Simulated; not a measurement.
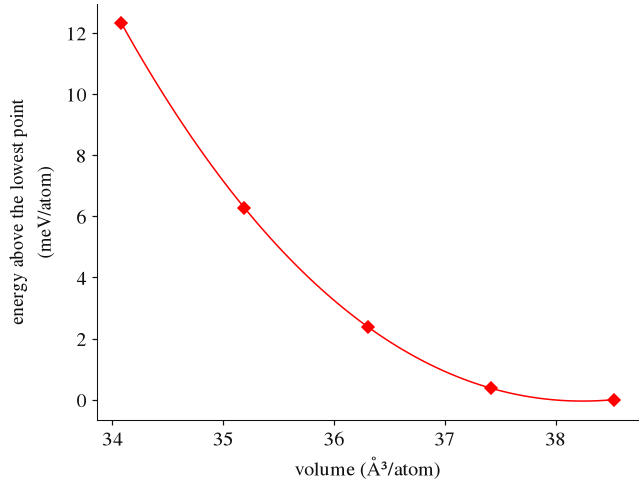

Plotted: energy above the lowest point against volume for Na, space group Im-3m (No. 229) (one of a set of cubic test structures, which need not be the stable phase).

How it was computed, with a development build: equation of state of a cubic crystal from periodic Kohn-Sham density functional theory without spin, third-order Birch-Murnaghan fit to the free energies; pressure corrected for the finite basis. Level: HSE06.

- structure type: bcc
- atoms in cell: 1
- space group number: 229
- lattice centring: body-centred primitive
- k mesh: 6×6×6
- occupation method: Fermi–Dirac
- occupation width: 0.1 eV
- wave cutoff: 700 eV
- datasets: hard PAW
- density tolerance: 1e-10 eV
- bands: 9
- density cutoff ratio: 4
- search for lower states: default
- exchange singularity: regularized

From this curve and the settings, what does the calculation give for the pressure at the same points?

The pressure falls from 1.04 GPa at volume 34.08 Å³/atom to −0.05 GPa at 38.53 Å³/atom.

```json
{"volume (Å³/atom)": "34.08", "pressure (GPa)": "1.04"}
{"volume (Å³/atom)": "35.19", "pressure (GPa)": "0.71"}
{"volume (Å³/atom)": "36.30", "pressure (GPa)": "0.42"}
{"volume (Å³/atom)": "37.41", "pressure (GPa)": "0.17"}
{"volume (Å³/atom)": "38.53", "pressure (GPa)": "-0.05"}
```

Keep in mind: modest k-mesh, values are not fully converged in k; pseudopotentials made with PBE, not this functional.
